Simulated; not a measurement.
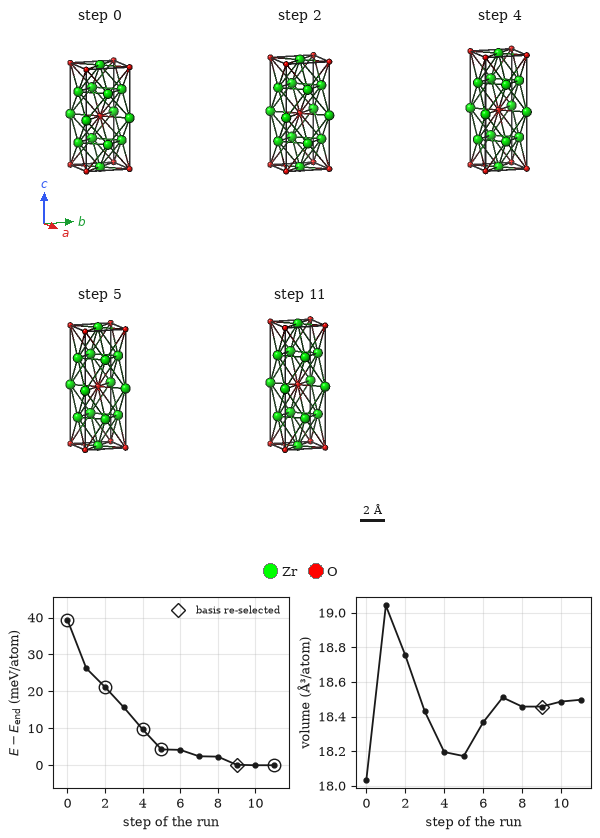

Frames of a relaxation of a crystal of Zr₃O (built on the TiAl3 (D0 type), marked on the history of the run. Style: ball-and-stick. Shown: the conventional cell (2 times the calculation's cell), slightly off an axis. Lengths and directions refer to the drawn axes.

Case: TiAl3 (D0_22) type (I4/mmm, No. 139).

Theory: DFT r2SCAN, scalar-relativistic, plane waves, PAW. (plane-wave cutoff 500 eV; k-point mesh 16 × 16 × 16; occupations gaussian; smearing width 0.1 eV; no spin polarisation; cell and atoms relaxed; force threshold 0.01 eV/Å; at most 80 steps)

Describe the path.

The run was cut off at its time limit before the relaxation converged, so the last structure is only a point on the way. No atom moves by more than 0.005 Å relative to the cell. Cell: a = b 4.012 → 3.711 Å (−7.5 %), c 8.962 → 10.744 Å (+19.9 %). Volume +2.6 %. Some distances before and after: O–Zr 3.007 → 3.265 Å, Zr–Zr 3.007 → 3.265 Å, O–Zr 2.837 → 2.624 Å, Zr–Zr 2.837 → 2.624 Å. The space group stays I4/mmm (No. 139). Over 10 accepted moves (11 points after the start) the energy falls by 39.3 meV per atom. All forces vanish by symmetry, so only the cell relaxes. Pressure: 2.66 GPa at the start and 0.00 GPa at the end. At 1 point the geometry stayed and the basis and grid were re-selected for the new cell (energy shift of 2.2 meV per atom at most each time). Energy changes below include the shifts from bases selected anew. From step 0 to 2: volume +4.0 %, energy −18.2 meV per atom. From step 2 to 4: volume −3.0 %, energy −11.5 meV per atom. From step 4 to 5: volume −0.1 %, energy −5.4 meV per atom. From step 5 to 11: volume +1.8 %, energy −4.3 meV per atom.
